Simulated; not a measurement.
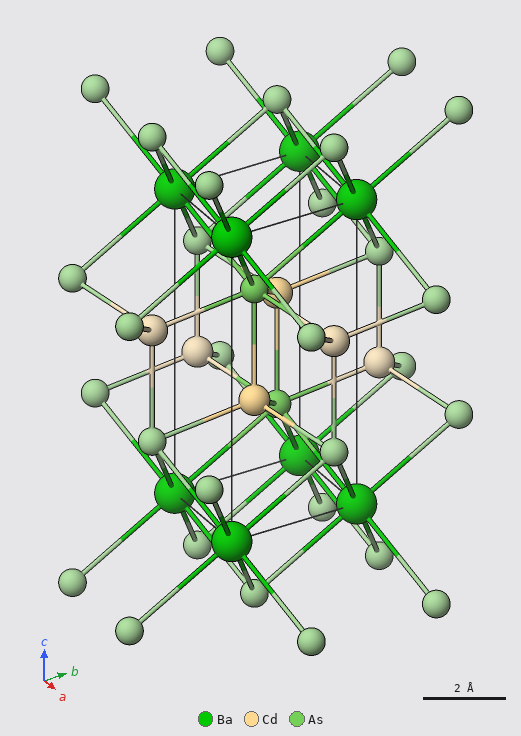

The crystal in a ball-and-stick representation, seen slightly off an axis. Lines trace the edges of the conventional unit cell. Bonds that leave the box are completed with the atoms at their other ends, in fainter colours.

BaCd2As2, CaAl₂Si₂ type, space group P-3m1 (No. 164), a = 4.549 Å, b = 4.549 Å, c = 7.734 Å, α = 90.00°, β = 90.00°, γ = 120.00°. The structure was taken from a structure type filled with these elements by a generator (whether the compound takes this form wasn't checked). Earlier steps of the study may have refined or changed the cell and positions. It went into a calculation with the program.

This one geometry was computed with an electronic-structure code (DFT, plane waves, PAW) at six levels of theory: LDA, PBE0, HSE06, r2SCAN0, PBE and r2SCAN. It was relaxed beforehand with r2SCAN.

Which level gives the highest pressure at this volume, and what does that say about its equilibrium volume?

Highest: PBE (1.0 GPa), which points to the largest equilibrium volume. Lowest, with the smallest volume: LDA (-3.7 GPa). Levels within 0.5 GPa of each other can't be told apart.

How does the band gap change with the level of theory?

LDA: a gap of 0.06 eV, direct; PBE: a gap of 0.26 eV, direct; r2SCAN: a gap of 0.71 eV, indirect, though the smallest direct gap is only 3 meV larger; HSE06: a gap of 0.92 eV, direct; PBE0: a gap of 1.47 eV, direct; r2SCAN0: a gap of 1.78 eV, direct.

Collect the results in a table.

| level | cutoff (eV) | k-mesh of the run's cell | gap (eV) | pressure (GPa) |
| --- | --- | --- | --- | --- |
| LDA | 420 | 6×6×4 | 0.06 | -3.7 |
| PBE0 | 420 | 6×6×2 | 1.47 | -0.1 |
| HSE06 | 420 | 6×6×2 | 0.92 | 0.0 |
| r2SCAN0 | 500 | 6×6×2 | 1.78 | -0.5 |
| PBE | 420 | 6×6×4 | 0.26 | 1.0 |
| r2SCAN | 500 | 6×6×4 | 0.71 | 0.0 |

Gaps are taken on the k-mesh, the band path or extra points of each run.

Wall-clock times with 5 atoms in the input: LDA single point, 2.3 s; PBE band structure, 4 s; r2SCAN single point, 4.8 s; HSE06 single point, 83 s; PBE0 single point, 86 s; r2SCAN0 single point, 3.2 min. They ran on 4 threads of Intel Xeon Platinum 8375C (Ice Lake). Launch command: `dft run input.yaml --threads 4 --pin off --max-ram 7372MiB --backend cpu --events-out ev --progress --plain --runs-dir out`. Each time covers all that its run computed. The hosts were shared, and the program was a development build.
